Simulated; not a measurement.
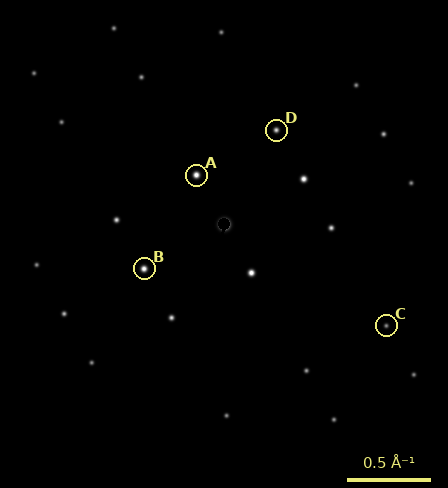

Kinematic zone-axis pattern, calculated for 300 keV electrons with B = 0.3 Å². The zone axis points towards the electron source and the pattern is seen from the source side.

The sample is Co, space group Fd-3m (No. 227), a = 5.121 Å. Structure: the input geometry of an electronic-structure calculation (not necessarily at equilibrium); the starting structure was generated, so it need not be a known form of this composition.

Spot A is indexed -1 1 1 and spot B 0 -2 2.

Give hkl for C, D.

Answer. C = −3A − B = 3 -1 -5 (d = 0.866 Å). D = A − B = -1 3 -1 (d = 1.544 Å).

Find the zone axis.

Answer. The cross product of A and B is parallel to [211]; every spot obeys hu + kv + lw = 0.

What are the spacings of A and B and the angle between them?

Answer. d(A) = 2.957 Å, d(B) = 1.811 Å, and the angle is 90.0°.

Cost: the calculation behind this (2 atoms in its input) took 4.2 s of wall time on 2 threads of Intel Xeon 6975P-C (Granite Rapids). The host was shared, and the program was a development build.
